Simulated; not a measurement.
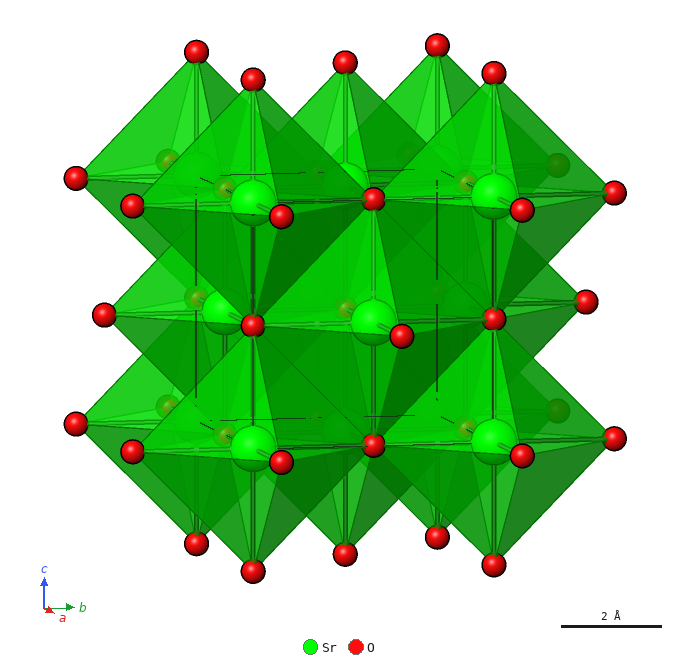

The crystal in a polyhedral representation, seen slightly off an axis. The edges of the conventional unit cell are marked. Some neighbours outside the box are added.

SrO, rock salt (NaCl type), space group Fm-3m (No. 225), a = 4.953 Å, b = 4.953 Å, c = 4.953 Å, α = 90.00°, β = 90.00°, γ = 90.00°. The cell started as a structure type filled with these elements by a generator (whether the compound takes this form wasn't checked). The cell was then strained or its atoms displaced on purpose. A calculation with the program used it as input.

This one geometry was computed with an electronic-structure code (DFT, plane waves, PAW) at four levels of theory: r2SCAN with spin-orbit coupling, HSE06, r2SCAN and PBE. It was relaxed with r2SCAN and then strained.

Which level gives the highest pressure at this volume, and what does that say about its equilibrium volume?

Highest: PBE (16.6 GPa), which points to the largest equilibrium volume. Lowest, with the smallest volume: HSE06 (14.3 GPa). Levels within 0.5 GPa of each other can't be told apart.

How does the band gap change with the level of theory?

PBE: a gap of 3.21 eV, direct; r2SCAN with spin-orbit coupling: a gap of 3.64 eV, direct; r2SCAN: a gap of 3.69 eV, direct; HSE06: a gap of 4.72 eV, direct.

Collect the results in a table.

| level | cutoff (eV) | k-mesh of the run's cell | gap (eV) | pressure (GPa) |
| --- | --- | --- | --- | --- |
| r2SCAN with spin-orbit coupling | 500 | 8×8×8 | 3.64 | 15.1 |
| HSE06 | 420 | 6×6×6 | 4.72 | 14.3 |
| r2SCAN | 500 | 8×8×8 | 3.69 | 15.1 |
| PBE | 420 | 8×8×8 | 3.21 | 16.6 |

Gaps are taken on the k-mesh, the band path or extra points of each run.

Cost: 4 timed runs behind this (inputs of 2 atoms) took 0.53 to 13 s of wall time each, on 2 threads of AMD EPYC 7R13 (Zen 3), plus one NVIDIA H100 GPU for 2 of the runs. For example: PBE single point, 0.53 s on 2 threads; r2SCAN single point, 1.1 s on 2 threads; HSE06 single point, 13 s on one NVIDIA H100 GPU, with 2 threads. This isn't a like-for-like benchmark. The hosts were shared, and the program was a development build.
